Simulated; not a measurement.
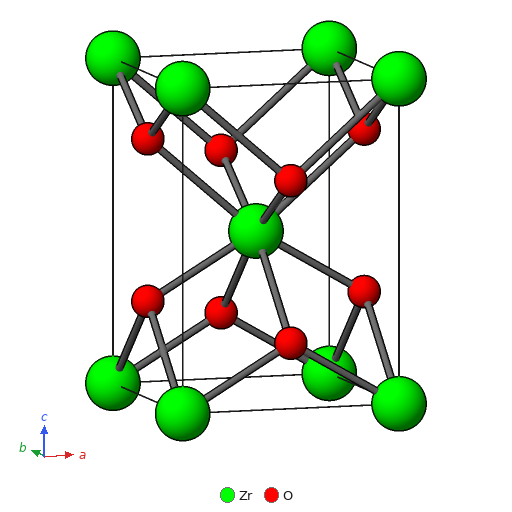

System: ZrO₂, space group P4_2/nmc (No. 137) (cell built by us, not taken from a database). The picture shows the conventional cell.

The given structure:
```cif
data_structure
_symmetry_space_group_name_H-M 'P 1'
_symmetry_Int_Tables_number 1
_cell_length_a 3.5845
_cell_length_b 3.5845
_cell_length_c 5.1772
_cell_angle_alpha 90.000
_cell_angle_beta 90.000
_cell_angle_gamma 90.000
_cell_volume 66.52
loop_
_atom_site_label
_atom_site_type_symbol
_atom_site_fract_x
_atom_site_fract_y
_atom_site_fract_z
_atom_site_occupancy
Zr1 Zr 0.00000 0.00000 0.00000 1
Zr2 Zr 0.50000 0.50000 0.50000 1
O1 O 0.00000 0.50000 0.29852 1
O2 O 0.00000 0.50000 0.79852 1
O3 O 0.50000 0.00000 0.70148 1
O4 O 0.50000 0.00000 0.20148 1
```

Method: perturbation theory at the zone centre of a relaxed insulator, optical modes (intensities summed over a level), dielectric tensors and Born charges, a negative frequency is imaginary, spin-unpolarised plane waves. Level: PBEsol.

```tsv
setting	value
periodic directions	3
potentials	PAW
wave cutoff	420 eV
k mesh	6×6×4
```

What does the calculation give for the infrared spectrum of the zone-centre phonons?

The strongest infrared line is at 434.2 cm⁻¹, followed by 327.5 (53 % of it) and 114.6 (49 % of it).

```
frequency (cm⁻¹)  degeneracy  infrared ((debye/Å)²/amu)
           114.6           2                       44.5
           132.8           2                          0
           280.9           1                          0
           304.7           1                          0
           327.5           1                         48
           434.2           2                       91.5
           437.8           2                          0
           585.5           1                          0
           635.3           2                          0
           639.6           1                          0
```

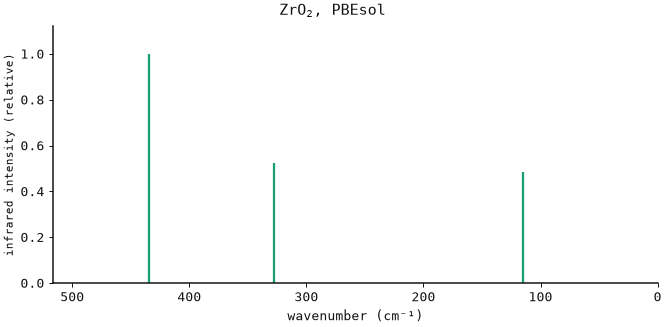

The spectrum is scaled to its strongest line. These are zero-field (TO) frequencies; inactive modes don't show.

Note: empty bands loosely converged; reference bands not vouched for.

Cost: the PBEsol phonon run behind this took 15 s (wall time) on one NVIDIA H100 GPU, with 2 threads of AMD EPYC 7R13 (Zen 3). The host was shared, and the program was a development build.
